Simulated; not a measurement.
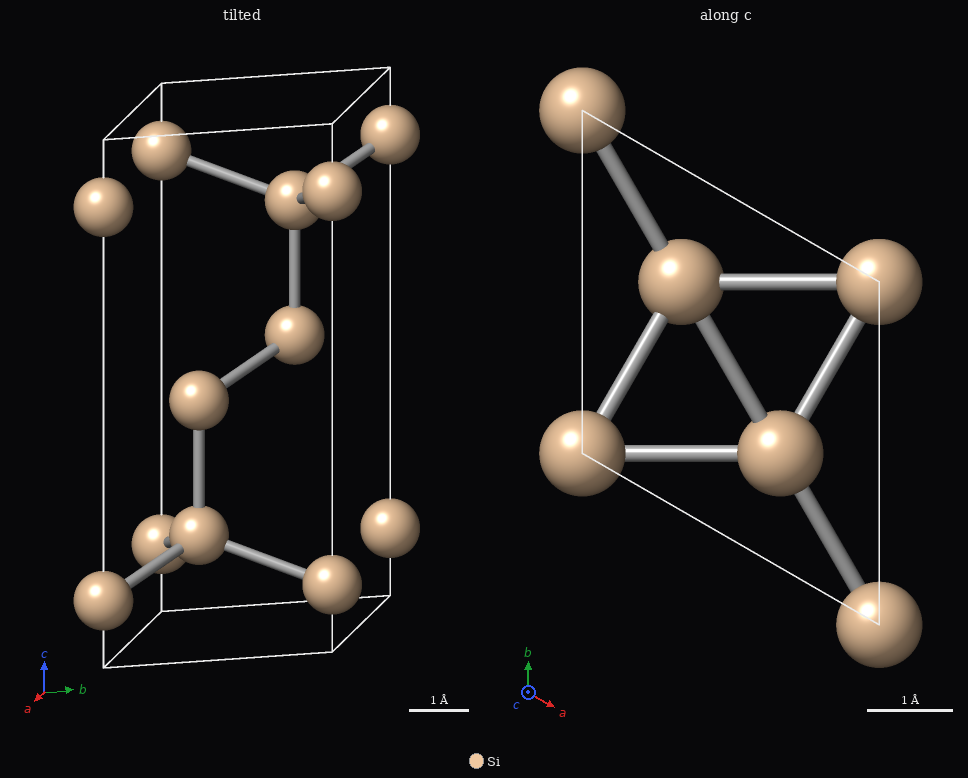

An orthographic ball-and-stick view of the structure, slightly off an axis and along the c axis. The box is the conventional unit cell; atoms on or close to its faces, edges and corners are drawn wherever they repeat.

Si, space group R-3m (No. 166), a = 4.042 Å, b = 4.042 Å, c = 9.261 Å, α = 90.00°, β = 90.00°, γ = 120.00°. Origin of the cell: a structure type filled with this element by a generator (whether the element takes this form wasn't checked). The cell was then strained or its atoms displaced on purpose. It went into a calculation with the program.

This one geometry was computed with an electronic-structure code (DFT, plane waves, PAW) at three levels of theory: PBE, r2SCAN and HSE06. It was relaxed with r2SCAN and then strained.

Question: Which level gives the highest pressure at this volume, and what does that say about its equilibrium volume?

Answer: Highest: PBE (-4.9 GPa), which points to the largest equilibrium volume. Lowest, with the smallest volume: r2SCAN (-6.4 GPa) and HSE06 (-6.7 GPa). Levels within 0.5 GPa of each other can't be told apart.

Question: How does the band gap change with the level of theory?

Answer: PBE: a gap of 0.31 eV, indirect; r2SCAN: a gap of 0.46 eV, indirect; HSE06: a gap of 0.85 eV, indirect.

Question: Collect the results in a table.

Answer:
| level | cutoff (eV) | k-mesh of the run's cell | gap (eV) | pressure (GPa) |
| --- | --- | --- | --- | --- |
| PBE | 420 | 8×8×8 | 0.31 | -4.9 |
| r2SCAN | 500 | 8×8×8 | 0.46 | -6.4 |
| HSE06 | 420 | 6×6×6 | 0.85 | -6.7 |

Gaps are taken on the k-mesh or band path of each run.

Wall time of the runs with 2 atoms in the input: PBE single point, 1.4 s; r2SCAN single point, 2.9 s; HSE06 single point, 53 s. They ran on 4 threads of Intel Xeon at 2.5 GHz (Skylake/Cascade Lake). Launch command: `dft run input.yaml --threads 4 --pin off --max-ram 4608MiB --backend cpu --events-out ev --progress --plain --runs-dir out`. Each time covers all that its run computed. The hosts were shared with other jobs. The program was a development build.
